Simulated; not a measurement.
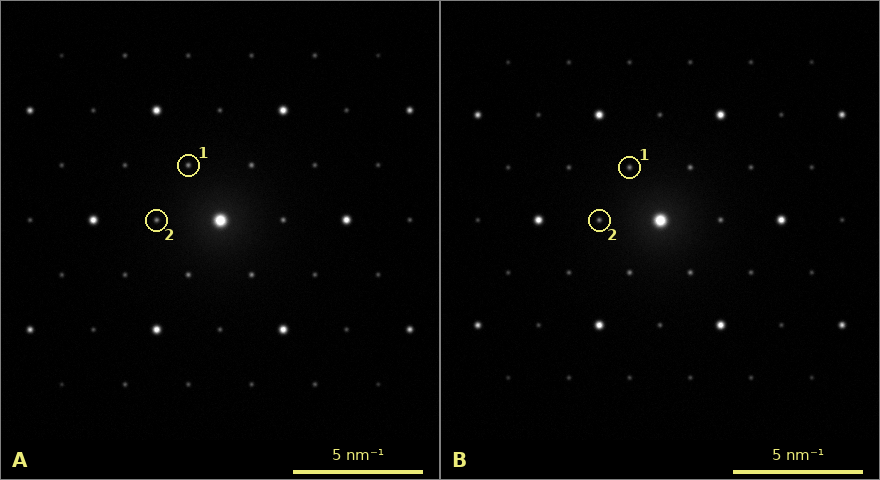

Kinematic electron diffraction patterns (200 kV, B = 0.5 Å², same scale) along [111] of the run's own cell, for the start and the end of one relaxation of Cs2SnI6 with DFT, PAW plane waves, pbe. k mesh 5×5×5. The start is a generated model structure, and the relaxation ends in the nearest stationary point of its symmetry, not necessarily the ground state. Spot 1 is -1 0 1 and spot 2 is 0 -1 1 in both.

Start structure:

```
CELL_PARAMETERS angstrom
0.00000 5.76010 5.76010
5.76010 0.00000 5.76010
5.76010 5.76010 0.00000
ATOMIC_POSITIONS crystal
Sn 0.00000 0.00000 0.00000
Cs 0.25000 0.25000 0.25000
Cs 0.75000 0.75000 0.75000
I 0.76500 0.23500 0.23500
I 0.23500 0.76500 0.23500
I 0.23500 0.76500 0.76500
I 0.76500 0.23500 0.76500
I 0.23500 0.23500 0.76500
I 0.76500 0.76500 0.23500
```

Which pattern belongs to the start structure, and which to the relaxed one?

A is the start: its cell gives d(1) = 4.073 Å, d(2) = 4.073 Å and an angle of 60.0°. B is the relaxed structure, with d(1) = 4.246 Å (+4.2 %), d(2) = 4.246 Å (+4.2 %) and 60.0°.

What did the relaxation do to the structure and the energy?

The volume changed by +13.3 % to 48.11 Å³ an atom; with the mean shift removed, the atoms moved by up to 0.09 Å relative to the cell; the space group stayed Fm-3m (No. 225); the free energy fell by 120 meV an atom. Relaxed cell: a = 8.492 Å, b = 8.492 Å, c = 8.492 Å, α = 60.00°, β = 60.00°, γ = 60.00°.

Timing: the run behind this (9 atoms in its input) took 86 s on 2 threads of Arm Neoverse V1. Command: `dft run input.yaml --threads 2 --pin off --max-ram 3584MiB --backend cpu --events-out ev --progress --plain --runs-dir out`. The host was shared, and the program was a development build.
